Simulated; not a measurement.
**Geometry relaxation, with input and output: Ru**

- system: Ru (1 atom in the cell)
- method: DFT, PBE, PAW with the program's earlier generated frozen-core files (soft_1), scalar-relativistic, PAW set soft_1, no spin polarisation

The structure was built on a prototype by a generator; it need not be a known phase. It belongs to a series of runs on one base structure; here: cell and atoms relaxed from a first guess.

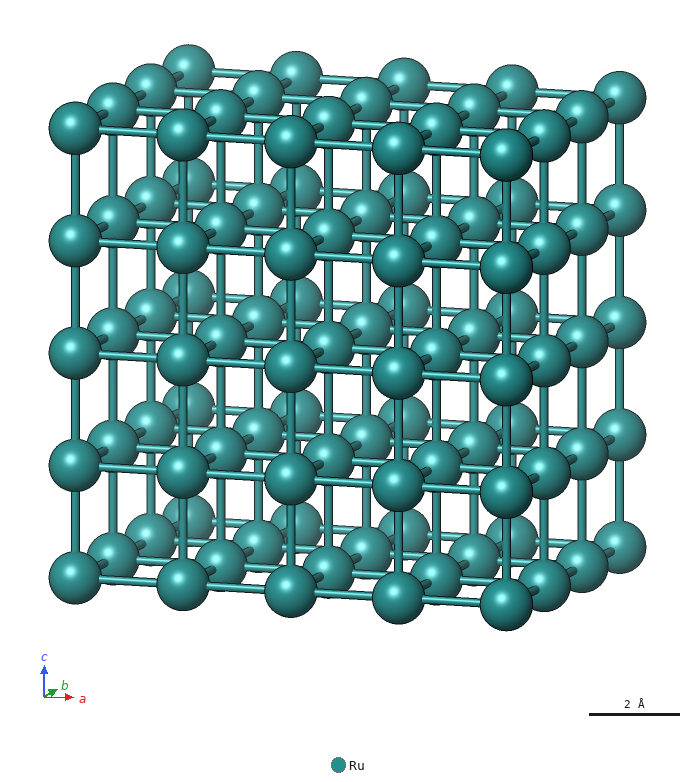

The input geometry (ball-and-stick view of the cell of the calculation, repeated 4 × 3 × 4, seen slightly off an axis). Near neighbours in the crystal (not all of them lie inside the picture): Ru has 6 Ru at 2.56 Å.

The input:
```yaml
crystal:
  lattice:
    - [2.560403748, 0.0, 0.0]
    - [0.0, 2.560403748, 0.0]
    - [0.0, 0.0, 2.560403748]
  atoms:
    - { symbol: Ru, position: [0.0, 0.0, 0.0] }
kpoints:
  mp_grid: { grid: [13, 13, 13] }
scf:
  occupations: { method: fermi_dirac, width: 0.08 }
hamiltonian:
  xc: pbe
  pseudopotentials: { kind: paw, paw: { folder: soft_1 } }
output:
  forces: true
  stress: true
  write_density: true
  write_potential: true
  elf: true
  volumetric_format: npy
relax:
  f_tol: 0.005
  max_steps: 80
  cell: {}
```

Launched with:
```bash
dft run input.yaml --threads 1 --pin off --max-ram 2048MiB --backend cpu --events-out ev --progress --plain --runs-dir out
```

Output:
```
Engine: dft, aarch64-unknown-linux-gnu
Pseudopotentials: kind: paw
Pseudopotential: Ru, paw, valence charge 16, recommended cutoff 420 eV (normal), [file]
Functional definition: PBE
  parameter kappa = 0.804
  parameter beta = 0.06672455060314922
  exchange = pbe_x(kappa = kappa, mu = beta*pi^2/3)
  correlation = pbe_c(beta = beta)
Crystal: 1 atoms, lattice volume = 16.785 Å³
Basis set: ecut = 420 eV, 341 PW (Γ), exchange–correlation on 36×36×36 points (8 copies of the dense FFT grid, shifted against one another)
Bands: 12, of which v1, the nominal top of the filled ones, is band 8 counted from 1 (7 counted from 0)
Symmetry: 48 space group operations
Space group: Pm-3m (ITA 221), of the structure as read, at distance tolerance 2.6e-5 Å
k-points: 84 of 2197
Non-local potential: Ru, projectors of the file, l = 0: 3, l = 1: 2, l = 2: 2, l = 3: 1
PAW form: soft (Blöchl's): semilocal exchange-correlation on the pseudo side does not see the compensation charge
PAW one-centre angular grid: Ru, 590 points (default); XC on 64 Gauss nodes
Initial density: superposition of atomic densities (chi_scale 0.1, normalization cell)
Initial wavefunctions: pseudopotential atomic-orbital guess
Functional: x = pbe(κ = 0.804, μ = 0.2195149727645171), c = pbe(β = 0.06672455060314922)
SCF iter   1: F=—  HF=-5877.957714 eV  |F-HF|=—  |Δ(HF+E_count)|=         —  Δρ=8.55e-2  dr2=1.29e0  ethr=3.10e-3  ⟨swp⟩=5.2  Hψ=5642  notcnv=0
preconditioner: auto → none  [metal: Δε(μ)=0.028 eV  Ē_g=9.583 eV  σ=0.080 eV  W_gap=0.09  n_scr=6 (ndim 8)  ℏωp=25.6 eV  f_vac=0.000  D(μ)=1.36/eV (n_scr^D=18)  sad-step TF]
SCF iter   2: F=—  HF=-5877.625704 eV  |F-HF|=—  |Δ(HF+E_count)|=   3.32e-1  Δρ=3.38e-2  dr2=1.94e-1  ethr=3.10e-3  ⟨swp⟩=2.9  Hψ=2440  notcnv=0  defer=1
SCF iter   3: F=—  HF=-5877.575220 eV  |F-HF|=—  |Δ(HF+E_count)|=   5.05e-2  Δρ=5.45e-3  dr2=1.78e-3  ethr=1.21e-3  ⟨swp⟩=2.2  Hψ=1636  notcnv=0  defer=1
SCF iter   4: F=—  HF=-5877.576872 eV  |F-HF|=—  |Δ(HF+E_count)|=   1.65e-3  Δρ=3.57e-4  dr2=8.89e-6  ethr=1.11e-5  ⟨swp⟩=2.3  Hψ=1842  notcnv=0  defer=1
SCF iter   5: F=—  HF=-5877.576925 eV  |F-HF|=—  |Δ(HF+E_count)|=   5.29e-5  Δρ=7.53e-5  dr2=6.57e-7  ethr=5.55e-8  ⟨swp⟩=2.2  Hψ=1646  notcnv=0  defer=1
SCF iter   6: F=-5877.576925 eV  HF=-5877.576925 eV  |F-HF|=6.51e-9  |Δ(HF+E_count)|=   2.13e-7  Δρ=7.52e-6  dr2=9.59e-9  ethr=6.25e-10  ⟨swp⟩=7.9  Hψ=5599  notcnv=0
SCF 1 converged in 6 iterations: F = -5877.576925 eV  dr2 = 9.59e-9
  greatest PAW one-centre occupation: 1.000 electrons in one spin orbital (limit 2), on the Ru atom at site 0 (counted from 0), in its partial waves of l = 0
relax step   1: F+E_penalty+E_count = -5877.57692497 eV  Δ(F+E_penalty+E_count) = +0.000e0 eV  max|allowed force component| = 0.000e0 eV/Å  Δτ_max = 0.0000 Å  P = -11.091 GPa  Ω = 16.785 Å³  (6 SCF iters, dr2 threshold 1.00e-7 eV, accepted)
Crystal: 1 atoms, lattice volume = 15.198 Å³
Basis set: ecut = 420 eV, 305 PW (Γ), exchange–correlation on 36×36×36 points (8 copies of the dense FFT grid, shifted against one another)
Initial density: handed on by an earlier stage of this run
Initial wavefunctions: those handed on with the density
iter 1 solved again at ethr=1.33e-5 eV; its pass at ethr=3.10e-3 eV (dr2=2.12e-3 eV) is discarded
SCF iter   1: F=—  HF=-5877.593553 eV  |F-HF|=—  |Δ(HF+E_count)|=         —  Δρ=4.52e-3  dr2=2.10e-3  ethr=1.33e-5  ⟨swp⟩=1.1  Hψ=7395  notcnv=0
preconditioner: auto → none  [metal: Δε(μ)=0.046 eV  Ē_g=10.602 eV  σ=0.080 eV  W_gap=0.14  n_scr=6 (ndim 8)  ℏωp=26.9 eV  f_vac=0.000  D(μ)=1.22/eV (n_scr^D=18)]
SCF iter   2: F=—  HF=-5877.593453 eV  |F-HF|=—  |Δ(HF+E_count)|=   9.98e-5  Δρ=2.19e-3  dr2=2.36e-4  ethr=1.31e-5  ⟨swp⟩=2.1  Hψ=1329  notcnv=0
SCF iter   3: F=—  HF=-5877.593516 eV  |F-HF|=—  |Δ(HF+E_count)|=   6.25e-5  Δρ=8.93e-4  dr2=4.43e-5  ethr=1.47e-6  ⟨swp⟩=2.5  Hψ=1663  notcnv=0
SCF iter   4: F=—  HF=-5877.593550 eV  |F-HF|=—  |Δ(HF+E_count)|=   3.41e-5  Δρ=5.81e-5  dr2=2.15e-7  ethr=2.77e-7  ⟨swp⟩=2.2  Hψ=1437  notcnv=0
SCF iter   5: F=-5877.593550 eV  HF=-5877.593550 eV  |F-HF|=9.72e-10  |Δ(HF+E_count)|=   1.57e-7  Δρ=6.69e-6  dr2=1.85e-9  ethr=6.25e-10  ⟨swp⟩=7.0  Hψ=5205  notcnv=0
SCF 2 converged in 5 iterations: F = -5877.593550 eV  dr2 = 1.85e-9
relax step   2: F+E_penalty+E_count = -5877.59354998 eV  Δ(F+E_penalty+E_count) = -1.663e-2 eV  max|allowed force component| = 0.000e0 eV/Å  Δτ_max = 0.0000 Å  P = +10.082 GPa  Ω = 15.198 Å³  energy of the carried Pulay correction = +1.529e-3 eV  (5 SCF iters, dr2 threshold 1.00e-7 eV, accepted)
Crystal: 1 atoms, lattice volume = 15.914 Å³
iter 1 solved again at ethr=1.55e-6 eV; its pass at ethr=3.10e-3 eV (dr2=2.48e-4 eV) is discarded
SCF iter   1: F=—  HF=-5877.612005 eV  |F-HF|=—  |Δ(HF+E_count)|=         —  Δρ=1.95e-3  dr2=3.68e-4  ethr=1.55e-6  ⟨swp⟩=2.5  Hψ=7700  notcnv=0
preconditioner: auto → none  [metal: Δε(μ)=0.028 eV  Ē_g=10.185 eV  σ=0.080 eV  W_gap=0.09  n_scr=6 (ndim 8)  ℏωp=26.3 eV  f_vac=0.000  D(μ)=1.33/eV (n_scr^D=18)]
SCF iter   2: F=—  HF=-5877.612028 eV  |F-HF|=—  |Δ(HF+E_count)|=   2.29e-5  Δρ=1.00e-3  dr2=5.26e-5  ethr=1.55e-6  ⟨swp⟩=2.0  Hψ=1350  notcnv=0
SCF iter   3: F=—  HF=-5877.612063 eV  |F-HF|=—  |Δ(HF+E_count)|=   3.49e-5  Δρ=3.92e-4  dr2=1.02e-5  ethr=3.29e-7  ⟨swp⟩=2.3  Hψ=1589  notcnv=0
SCF iter   4: F=-5877.612070 eV  HF=-5877.612070 eV  |F-HF|=1.91e-8  |Δ(HF+E_count)|=   6.58e-6  Δρ=2.84e-5  dr2=5.10e-8  ethr=6.25e-10  ⟨swp⟩=6.3  Hψ=6201  notcnv=0
SCF 3 converged in 4 iterations: F = -5877.612070 eV  dr2 = 5.10e-8
relax step   3: F+E_penalty+E_count = -5877.61206981 eV  Δ(F+E_penalty+E_count) = -1.852e-2 eV  max|allowed force component| = 0.000e0 eV/Å  Δτ_max = 0.0000 Å  P = -1.003 GPa  Ω = 15.914 Å³  energy of the carried Pulay correction = +8.204e-4 eV  (4 SCF iters, dr2 threshold 1.00e-7 eV, accepted)
Crystal: 1 atoms, lattice volume = 15.842 Å³
iter 1 solved again at ethr=2.44e-8 eV; its pass at ethr=3.10e-3 eV (dr2=3.90e-6 eV) is discarded
SCF iter   1: F=—  HF=-5877.612353 eV  |F-HF|=—  |Δ(HF+E_count)|=         —  Δρ=2.03e-4  dr2=4.88e-6  ethr=2.44e-8  ⟨swp⟩=2.0  Hψ=6851  notcnv=0
preconditioner: auto → none  [metal: Δε(μ)=0.022 eV  Ē_g=10.221 eV  σ=0.080 eV  W_gap=0.07  n_scr=6 (ndim 8)  ℏωp=26.4 eV  f_vac=0.000  D(μ)=1.32/eV (n_scr^D=18)]
SCF iter   2: F=—  HF=-5877.612369 eV  |F-HF|=—  |Δ(HF+E_count)|=   1.63e-5  Δρ=9.97e-5  dr2=5.53e-7  ethr=2.44e-8  ⟨swp⟩=2.0  Hψ=1346  notcnv=0
SCF iter   3: F=—  HF=-5877.612369 eV  |F-HF|=—  |Δ(HF+E_count)|=   2.04e-8  Δρ=3.98e-5  dr2=1.03e-7  ethr=6.25e-10  ⟨swp⟩=7.7  Hψ=5463  notcnv=0
SCF iter   4: F=-5877.612369 eV  HF=-5877.612369 eV  |F-HF|=3.30e-10  |Δ(HF+E_count)|=   3.91e-8  Δρ=2.94e-6  dr2=6.16e-10  ethr=6.25e-10  ⟨swp⟩=6.9  Hψ=5047  notcnv=0
SCF 4 converged in 4 iterations: F = -5877.612369 eV  dr2 = 6.16e-10
relax step   4: F+E_penalty+E_count = -5877.61236914 eV  Δ(F+E_penalty+E_count) = -2.993e-4 eV  max|allowed force component| = 0.000e0 eV/Å  Δτ_max = 0.0000 Å  P = -0.016 GPa  Ω = 15.842 Å³  energy of the carried Pulay correction = +8.902e-4 eV  (4 SCF iters, dr2 threshold 1.00e-7 eV, accepted)
Initial wavefunctions: pseudopotential atomic-orbital guess (no wavefunctions were taken with the density)
iter 1 solved again at ethr=4.84e-8 eV; its pass at ethr=3.10e-3 eV (dr2=7.74e-6 eV) is discarded
SCF iter   1: F=—  HF=-5877.611428 eV  |F-HF|=—  |Δ(HF+E_count)|=         —  Δρ=1.53e-4  dr2=7.27e-7  ethr=4.84e-8  ⟨swp⟩=2.9  Hψ=8387  notcnv=0
preconditioner: auto → none  [metal: Δε(μ)=0.023 eV  Ē_g=10.222 eV  σ=0.080 eV  W_gap=0.07  n_scr=6 (ndim 8)  ℏωp=26.4 eV  f_vac=0.000  D(μ)=1.32/eV (n_scr^D=18)]
SCF iter   2: F=—  HF=-5877.611444 eV  |F-HF|=—  |Δ(HF+E_count)|=   1.69e-5  Δρ=7.13e-5  dr2=1.30e-7  ethr=4.54e-9  ⟨swp⟩=2.1  Hψ=1540  notcnv=0
SCF iter   3: F=—  HF=-5877.611445 eV  |F-HF|=—  |Δ(HF+E_count)|=   2.62e-7  Δρ=3.20e-5  dr2=2.09e-8  ethr=8.12e-10  ⟨swp⟩=2.4  Hψ=1320  notcnv=0
SCF iter   4: F=—  HF=-5877.611445 eV  |F-HF|=—  |Δ(HF+E_count)|=   7.78e-8  Δρ=3.13e-6  dr2=2.88e-10  ethr=1.31e-10  ⟨swp⟩=2.1  Hψ=1592  notcnv=0
SCF iter   5: F=-5877.611445 eV  HF=-5877.611445 eV  |F-HF|=0.00e0  |Δ(HF+E_count)|=  9.90e-10  Δρ=1.03e-7  dr2=6.23e-13  ethr=1.00e-12  ⟨swp⟩=3.8  Hψ=4680  notcnv=0
SCF 5 converged in 5 iterations: F = -5877.611445 eV  dr2 = 6.23e-13
relax step   5: F+E_penalty+E_count = -5877.61144472 eV  Δ(F+E_penalty+E_count) = +9.244e-4 eV  max|allowed force component| = 0.000e0 eV/Å  Δτ_max = 0.0000 Å  P = -0.012 GPa  Ω = 15.842 Å³  stress off target by 1.18e-2 GPa  SCF on the basis re-selected at this cell (its energy is not comparable with the rows above)  (5 SCF iters)
```

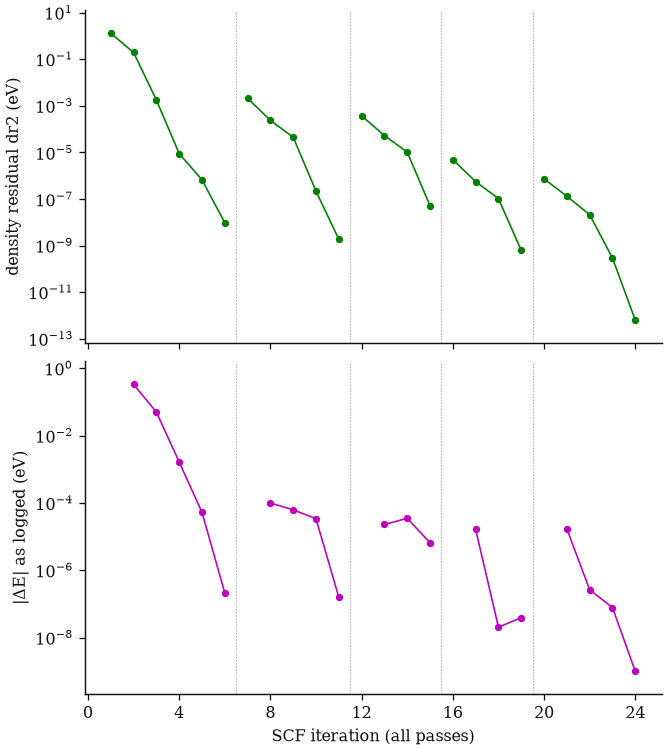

Convergence of the self-consistent field: density residual dr2 and size of the energy change against the SCF iteration. The dotted lines part the SCF passes of the relaxation: geometry steps, rejected trials and re-solves on a re-selected basis. The 5 passes take 4 to 6 iterations each, 24 in all.

```
basis re-selected at this cell: Δ(F+E_penalty+E_count) = +9.244e-4 eV, ΔP = +0.004 GPa vs the last step (what re-selecting the basis moved, of the pressure what is left beyond the Pulay correction that the steps carried, after the strain that the cell walked since its last selection, with what the two solves' SCF thresholds leave and, on support functions, any second-order correction that the steps lacked; it is no measure of the basis error at this ecutwfc). This SCF's stress stands 1.18e-2 GPa from its target on what of the cell is left free (relax.cell.stress_tol is 5.00e-2 GPa) and its largest allowed force component is 0.00e0 eV/Å (relax.f_tol is 5.00e-3 eV/Å): within both
SCF converged after 5 iterations
Free energy (F): -5877.611445 eV
Harris-Foulkes:  -5877.611445 eV  (|F-HF|=0.00e0)
Internal energy: -5877.582281 eV  (E = F + TS)
E sigma→0 (E₀):  -5877.596863 eV
Entropy (-TS):   -0.029164 eV (-29.164 meV/atom)
Fermi energy:    19.476953 eV
--- Per-component energies (eV) ---
  E_band       = -113.980613
  E_kinetic    = 459.485945
  E_local      = -1510.970518  (includes V_loc(G=0)·N_el)
  E_nonlocal   = 416.519747
  E_hartree    = 511.115773
  E_xc         = -168.697677
  E_vxc        = -213.211932  (∫ρ·V_xc dr)
  E_paw        = -3502.819989  (= ΣΔE_a)
  E_vpaw       = -288.036053  (= ΣTr[D̂ρ^β])
  E_aug_tail   = 0.000673  (compensation charges beyond the density's cutoff)
  E_ewald      = -2082.216235
  E_smearing   = -0.029164  (= −TS)
  E_closure    = -0.000000  (closes the sum)
  Σ components = -5877.611445   (vs F -5877.611445, Δ=0.00e0)
--- Forces (eV/Å), atoms counted from 1 ---
  atom   1  Ru    -0.00000000     0.00000000     0.00000000
  max |Σ_I F_I| component: 1.03e-32 eV/Å
--- Stress (GPa, compression-positive) ---
       -0.011791       0.000000       0.000000
        0.000000      -0.011791       0.000000
        0.000000       0.000000      -0.011791
  P = ⅓ Tr σ = -0.0118 GPa (-0.118 kbar)
--- Band table (eV; the first three rows and the last of 84) ---
  k-point 0: bands = ["-53.4789", "-22.9010", "-22.9010", "-22.9010", "12.3641", "14.1627", "14.1627", "21.0866", "21.0866", "21.0866", "36.0141", "36.0141"]
  k-point 1: bands = ["-53.4715", "-22.9639", "-22.8957", "-22.8957", "12.5425", "14.2021", "14.3465", "20.9007", "20.9007", "21.1008", "34.9684", "36.3425"]
  k-point 2: bands = ["-53.4509", "-23.1362", "-22.8810", "-22.8810", "13.0039", "14.3134", "14.9259", "20.4177", "20.4177", "21.1405", "32.8995", "37.2422"]
  k-point 83: bands = ["-53.1020", "-23.6737", "-23.6720", "-23.6720", "14.7957", "14.8703", "14.8703", "22.8907", "22.8907", "28.8241", "31.3637", "32.3060"]
--- Relaxed structure (4 steps of the walk, 4 accepted, 1 SCFs on fresh bases) ---
  F+E_penalty+E_count = -5877.61144472 eV   max|allowed force component| = 0.000e0 eV/Å   (the final SCF, on the basis selected at the relaxed cell)
  cell:  # Å, volume = 15.8425 Å³
    - [2.5115441294715746, 1.564818079814629e-33, 8.82717891177483e-34]
    - [2.591980716821155e-33, 2.511544129471575, 0.0]
    - [-1.1716073828355684e-33, 0.0, 2.5115441294715746]
  atoms:
    - { symbol: Ru, position: [0.0, 0.0, 0.0] }
```

File rho_z.tsv:
```
# z_ang	rho[e/angstrom^3]
# format = dft-planar-average/11
# lattice	2.511544129	0.000000000	0.000000000
# lattice	0.000000000	2.511544129	0.000000000
# lattice	-0.000000000	0.000000000	2.511544129
# sites	1
# site	44	0.000000000	0.000000000	0.000000000
0.000000	2.272401e0
0.139530	2.152165e0
0.279060	1.828002e0
0.418591	1.390732e0
0.558121	9.533274e-1
0.697651	6.049407e-1
0.837181	3.885402e-1
0.976712	2.844913e-1
1.116242	2.386804e-1
1.255772	2.248437e-1
1.395302	2.386804e-1
1.534833	2.844913e-1
1.674363	3.885402e-1
1.813893	6.049407e-1
1.953423	9.533274e-1
2.092953	1.390732e0
2.232484	1.828002e0
2.372014	2.152165e0
```

Trajectory as extended XYZ (Å, eV, eV/Å), 5 frames, from step=1 to step=5:
```
1
Lattice="2.5604 0.0000 0.0000 0.0000 2.5604 0.0000 0.0000 0.0000 2.5604" Properties=species:S:1:pos:R:3:forces:R:3 step=1 energy=-5877.57693 pressure_GPa=-11.09
Ru    0.0000    0.0000    0.0000    0.0000   0.0000   0.0000
1
Lattice="2.4770 0.0000 0.0000 0.0000 2.4770 0.0000 0.0000 0.0000 2.4770" Properties=species:S:1:pos:R:3:forces:R:3 step=2 energy=-5877.59355 pressure_GPa=10.08
Ru    0.0000    0.0000    0.0000    0.0000   0.0000   0.0000
1
Lattice="2.5153 0.0000 0.0000 0.0000 2.5153 0.0000 0.0000 0.0000 2.5153" Properties=species:S:1:pos:R:3:forces:R:3 step=3 energy=-5877.61207 pressure_GPa=-1.00
Ru    0.0000    0.0000    0.0000    0.0000   0.0000   0.0000
1
Lattice="2.5115 0.0000 0.0000 0.0000 2.5115 0.0000 0.0000 0.0000 2.5115" Properties=species:S:1:pos:R:3:forces:R:3 step=4 energy=-5877.61237 pressure_GPa=-0.02
Ru    0.0000    0.0000    0.0000    0.0000   0.0000   0.0000
1
Lattice="2.5115 0.0000 0.0000 0.0000 2.5115 0.0000 0.0000 0.0000 2.5115" Properties=species:S:1:pos:R:3:forces:R:3 step=5 energy=-5877.61144 pressure_GPa=-0.01
Ru    0.0000    0.0000    0.0000    0.0000   0.0000   0.0000
```

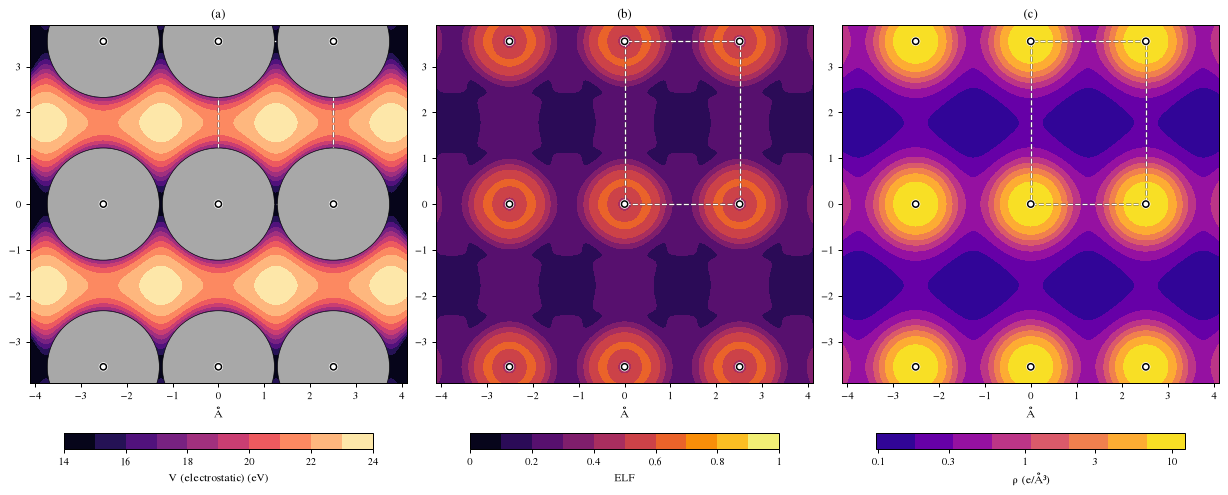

(a) electrostatic potential energy of an electron; (b) electron localisation function; (c) valence electron density on the (101) plane of the conventional cell. Circles mark the nuclei in the plane (Ru). Grey discs, where drawn, cover atomic cores. Ru–Ru (2.51 Å): ρ at the midpoint is about 0.52 e/Å³; the ELF is about 0.25 at the midpoint (no shared electron pair). Away from the nuclei the density in this plane falls to 0.1 e/Å³ at its lowest. The strong features right at Ru lie inside the PAW spheres (semicore, d or f shells) and say nothing about bonding. Outside the cores the potential energy rises away from the atoms and is highest about 2.2 Å from the nearest atoms; outside the discs it spans about 9 eV, and its zero is arbitrary. The plotted fields are those of the smooth pseudo-waves, so they aren't physical inside the PAW spheres.

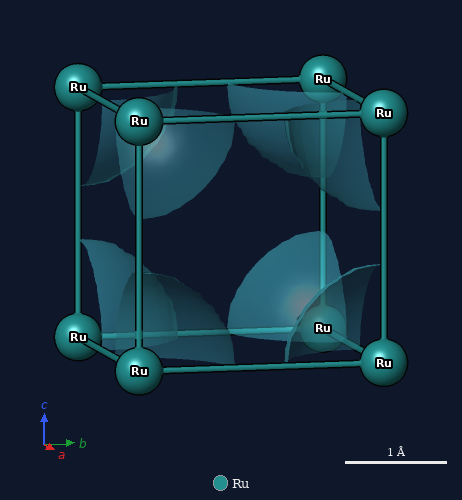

Isosurface of the valence pseudo-density at 0.8 e/Å³ (cyan), seen slightly off an axis. Sticks mark near contacts. The outline is the cell set on symmetry axes. At this value the density breaks into separate islands; it holds about 75 % of the electrons treated as valence (semicore included). It is pinched off along the Ru–Ru (2.51 Å) contacts. On the grid the lowest density along these lines, outside the cores, is 0.52 e/Å³ (Ru–Ru, 2.51 Å).

Key numbers:

| quantity | value |
| --- | --- |
| outcome | converged |
| space group (tolerance 0.01 Å) | Pm-3m (221) |
| electrons treated | 16 |
| free energy | −5877.6114 eV |
| Fermi energy | 19.477 eV |
| pressure | −0.01 GPa |
| final volume | 15.84 Å³ |
| largest force (length of the vector) at the end | under 0.001 eV/Å |
| final cell | a = 2.512 Å, b = 2.512 Å, c = 2.512 Å, α = 90.00°, β = 90.00°, γ = 90.00° |
| hardware | 1 thread of Arm Neoverse V1, 24 GiB of memory available, shared host |
| wall time | 6.2 s |
| peak memory | 0.28 GiB |
